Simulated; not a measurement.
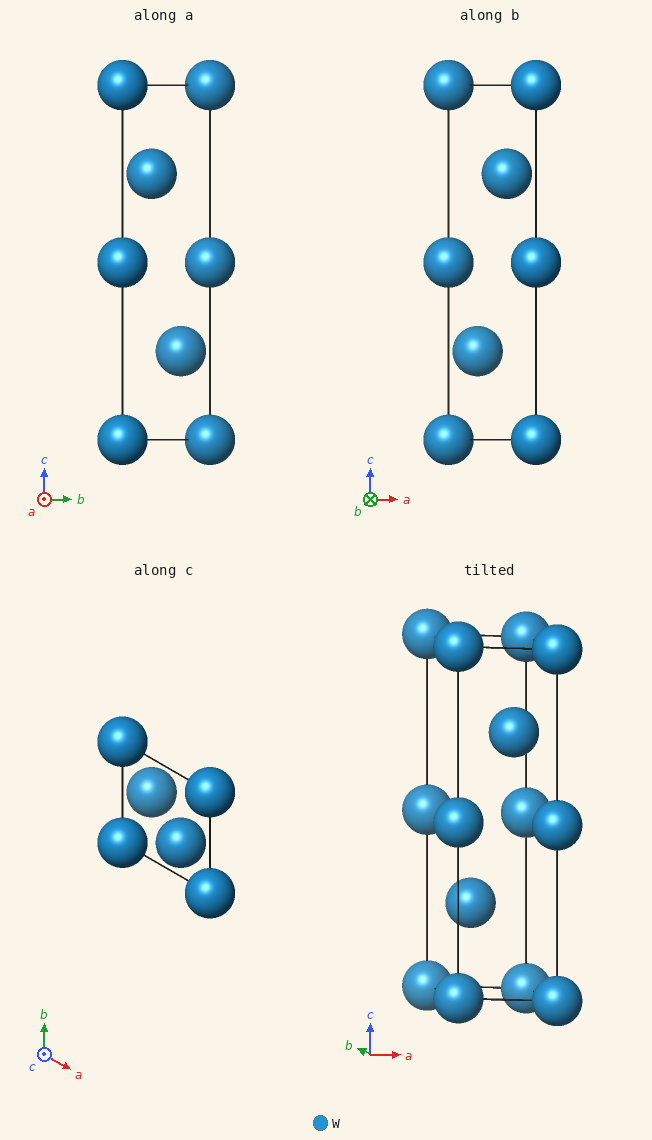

We look at a spheres-only model of the crystal along the a axis, along the b axis, along the c axis and slightly off an axis. Thin lines show the conventional unit cell, with boundary atoms drawn in all their periodic places.

Lattice parameters: a = 2.8511 Å, b = 2.8511 Å, c = 10.0076 Å, α = 90.000°, β = 90.000°, γ = 120.000°.

Question: Give the atomic positions as a CIF with its space group and independent sites.

Answer:
```cif
data_structure
_symmetry_space_group_name_H-M 'P 63/m m c'
_symmetry_Int_Tables_number 194
_cell_length_a 2.8511
_cell_length_b 2.8511
_cell_length_c 10.0076
_cell_angle_alpha 90.000
_cell_angle_beta 90.000
_cell_angle_gamma 120.000
_cell_volume 70.45
loop_
_atom_site_label
_atom_site_type_symbol
_atom_site_symmetry_multiplicity
_atom_site_Wyckoff_symbol
_atom_site_fract_x
_atom_site_fract_y
_atom_site_fract_z
_atom_site_occupancy
W1 W 2 a 0.0000 0.0000 0.0000 1
W2 W 2 c 0.3333 0.6667 0.2500 1
```

The initial geometry was a structure type filled with this element by a generator (whether the element takes this form wasn't checked). Earlier steps of the study may have refined or changed the cell and positions. An electronic-structure calculation with the program was run on it.

At this level of theory the cell isn't at rest (stretched, at -28 GPa), so its distances can differ from those at equilibrium, the more so the softer the solid.

Cost: the run behind this (4 atoms in its input) took 2.1 s of wall time on 2 threads of Intel Xeon 6975P-C (Granite Rapids). The host was shared, and the program was a development build.
